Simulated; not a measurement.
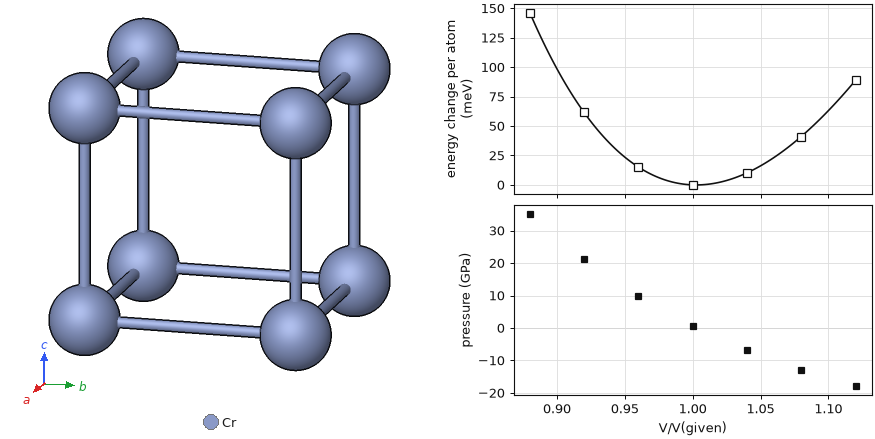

The figure shows the energy change per atom and pressure against V/V(given) for Cr, space group Pm-3m (No. 221). The conventional cell is drawn beside the plot.

Cell as given: a = 2.306 Å, b = 2.306 Å, c = 2.306 Å, α = 90.00°, β = 90.00°, γ = 90.00°; 1 atom.

Calculation: plane-wave DFT, scalar-relativistic PAW made under PBE with cores redone for the functional, no dispersion; the given relaxed cell is scaled uniformly, energy at zero smearing counts from the unscaled cell, pressure at the given Fermi-Dirac smearing is positive in compression. Level: PBEsol, spin-polarised. The state reached is without moments.

wave cutoff 420 eV; smearing width 0.05 eV; k mesh 15×15×15.

V(given) is 12.26 Å³/atom.

What equilibrium volume and bulk modulus follow from the curve?

Answer. A third-order Birch–Murnaghan fit gives V0 = 12.29 Å³/atom, B0 = 204 GPa and B′ = 4.1.

What does the pressure do across the range?

Answer. It falls from 35.10 GPa at V/V(given) 0.88 to −17.99 GPa at 1.12, and changes sign near 1.00.

Note: search for a lower magnetic state is off.

The computed values:

```json
{"V/V(given)": "0.88", "energy change per atom (meV)": "146", "pressure (GPa)": "35.10"}
{"V/V(given)": "0.92", "energy change per atom (meV)": "62", "pressure (GPa)": "21.18"}
{"V/V(given)": "0.96", "energy change per atom (meV)": "15", "pressure (GPa)": "9.87"}
{"V/V(given)": "1.00", "energy change per atom (meV)": "0", "pressure (GPa)": "0.67"}
{"V/V(given)": "1.04", "energy change per atom (meV)": "10", "pressure (GPa)": "-6.83"}
{"V/V(given)": "1.08", "energy change per atom (meV)": "41", "pressure (GPa)": "-12.97"}
{"V/V(given)": "1.12", "energy change per atom (meV)": "89", "pressure (GPa)": "-17.99"}
```

Time and hardware: 7 timed runs behind this (PBEsol equation of state) needed 1.9 to 3.7 s of wall time each (median 2.3 s), on 2 threads of Arm Neoverse V2. The hosts were shared, so the times are rough. The program was a development build.
